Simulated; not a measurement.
System: MgO.

Computed with an electronic-structure code: relaxed lattice of one prototype by several density functionals, zero stress, symmetry kept, spin-unpolarised plane waves.

prototype NiAs; atoms in cell 4; periodic directions 3.

Predict the volume per atom by functional. The cases: HSE06; PBE; r2SCAN; PBEsol; LDA.

The least value, 9.128 Å³, is that of LDA, and the largest, 9.769 Å³, that of PBE.

```tsv
functional	volume per atom (Å³)	lattice constant a (Å)	lattice constant c (Å)
HSE06	9.402	2.921	5.089
PBE	9.769	2.958	5.157
r2SCAN	9.420	2.923	5.092
PBEsol	9.497	2.929	5.113
LDA	9.128	2.891	5.044
```

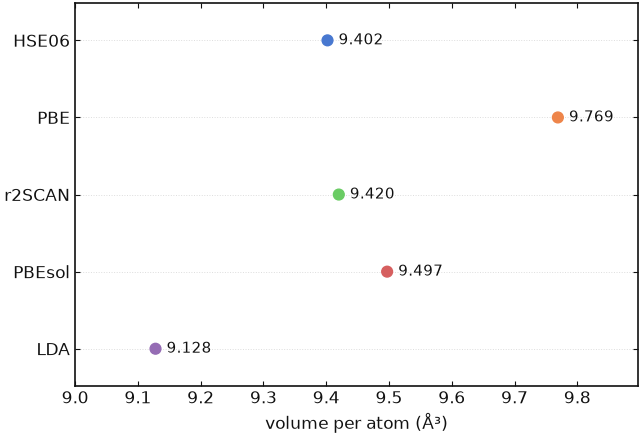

Timing: 5 timed runs behind this (inputs of 4 atoms) took 7.3 to 45 s of wall time each (median 11 s), on 2 threads of Intel Xeon Platinum 8488C (Sapphire Rapids). The hosts were shared with other jobs. The program was a development build.
